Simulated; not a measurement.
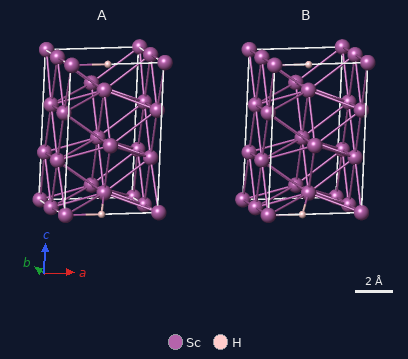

Two geometries of a defect cell of composition Sc12H, drawn at one scale. One is the start of a relaxation, the other its converged end. A ball-and-stick model of the cell of the calculation, reduced to other axes, seen slightly off an axis. Lengths and directions refer to the drawn axes.

Computed with DFT LDA, scalar-relativistic, plane waves, PAW. Settings: plane-wave cutoff 420 eV; k-point mesh 3 × 2 × 3; occupations gaussian; smearing width 0.05 eV; no spin polarisation; atoms relaxed in a fixed cell; force threshold 0.03 eV/Å; at most 60 steps.

Which of the two is the end point?

Structure A is the relaxed one. It is an interstitial H in hcp Sc. The run was meant to prepare an end point of a later path (interstitial hop) calculation, from a guessed geometry; whether the relaxed structure still is that end point isn't judged here. The atom that moves furthest is the H atom (0.19 Å roughly along [2 −1 0]). By element the largest moves are H 0.19 Å, Sc 0.08 Å. The cell stays as it was. Some distances before and after: H–Sc 2.129 → 1.993 Å, Sc–Sc 3.258 → 3.348 Å, H–Sc 1.958 → 2.039 Å, Sc–Sc 3.258 → 3.189 Å. Bond angles that change, for instance: Sc–H–Sc 112.4° → 104.5°, Sc–H–Sc 106.4° → 114.2°, Sc–H–Sc 110.7° → 104.9°. The energy falls by 70.5 meV per cell of the calculation in 4 geometry steps. Largest force component: 0.4 eV/Å at the start, 0.005 eV/Å at the end.

Limits of the set-up: the k-point mesh may be coarse for a cell with partly filled bands; the periodic images lie only 5.3 Å apart, so the values are limited by the cell's size.

The LDA relaxation behind this (13 atoms in its input) took 60 s on 2 threads of Intel Xeon at 2.7 GHz, with a peak memory of 0.65 GiB. Launch command: `dft run input.yaml --threads 2 --pin off --max-ram 5120MiB --backend cpu --events-out ev --progress --plain --runs-dir out`. The host was shared with other jobs. The program was a development build.
